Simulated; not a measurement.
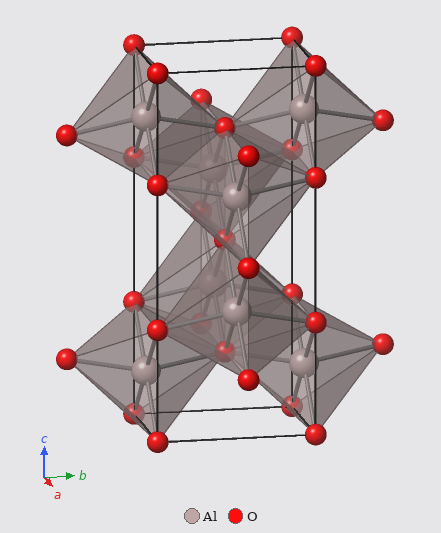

A polyhedral rendering, viewed slightly off an axis. The conventional unit cell is drawn as a box. A few atoms beyond the faces are included.

Al₂O₃, space group Immm (No. 71), a = 2.799 Å, b = 3.737 Å, c = 8.804 Å, α = 90.00°, β = 90.00°, γ = 90.00°. Starting structure: a structure type filled with these elements by a generator (whether the compound takes this form wasn't checked). Earlier steps of the study may have refined or changed the cell and positions. It went into a calculation with the program.

This one geometry was computed with an electronic-structure code (DFT, plane waves, PAW) at four levels of theory: PBE, LDA, HSE06 and r2SCAN.

> Which level gives the highest pressure at this volume, and what does that say about its equilibrium volume?

Highest: PBE (0.0 GPa), which points to the largest equilibrium volume. Lowest, with the smallest volume: LDA (-11.2 GPa). Levels within 0.5 GPa of each other can't be told apart.

> How does the band gap change with the level of theory?

LDA: a gap of 5.13 eV, direct; PBE: a gap of 5.20 eV, direct; r2SCAN: a gap of 6.07 eV, direct; HSE06: a gap of 7.03 eV, direct.

> Collect the results in a table.

| level | cutoff (eV) | k-mesh of the run's cell | gap (eV) | pressure (GPa) |
| --- | --- | --- | --- | --- |
| PBE | 420 | 10×10×10 | 5.20 | 0.0 |
| LDA | 420 | 10×10×10 | 5.13 | -11.2 |
| HSE06 | 420 | 8×8×8 | 7.03 | -7.9 |
| r2SCAN | 500 | 10×10×10 | 6.07 | -7.1 |

Gaps are taken on the k-mesh, the band path or extra points of each run.

Wall time of the runs with 5 atoms in the input: LDA single point, 54 s; PBE single point, 60 s; r2SCAN single point, 1.8 min; HSE06 single point, 20 min. They ran on one thread of Arm Neoverse V2. Launch command: `dft run input.yaml --threads 1 --pin off --max-ram 3072MiB --backend cpu --events-out ev --progress --plain --runs-dir out`. Each time covers all that its run computed. The hosts were shared, and the program was a development build.
